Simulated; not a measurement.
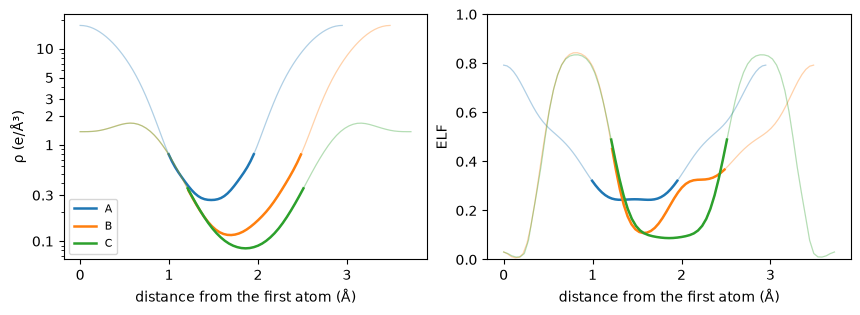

Figure 1: LaHg2. Valence pseudo-density and electron localisation function along straight lines between neighbouring atoms. Thin, pale parts lie inside the atomic spheres.

Space group P6/mmm; started from the AlB2 prototype; changed on purpose from its base cell (volume × 1.040); computed without spin polarisation.

The calculation used DFT PBE, scalar-relativistic, plane waves, PAW.

In a PAW calculation such maps are meaningful between the atoms, not at the nuclei.

> Which curve belongs to which contact (Hg–Hg, La–Hg and La–La)? The first atom named is at distance zero.

Curve A: Hg–Hg (2.95 Å): ρ at the midpoint is about 0.27 e/Å³; the ELF is about 0.25 at the midpoint: no shared electron pair shows on this line. Curve B: La–Hg (3.49 Å): the density is about 0.12 e/Å³ at the midpoint; the ELF is about 0.15 at the midpoint (no localised pair shows between them). Curve C: La–La (3.72 Å): ρ is about 0.08 e/Å³ halfway; the ELF is about 0.10 at the midpoint; no localised pair shows between them.

Run time: the PBE fixed-volume relaxation behind this (3 atoms in its input) took 47 s of wall time on 2 threads of Arm Neoverse N1, with a peak memory of 0.47 GiB. The host was shared with other jobs. The program was a development build.
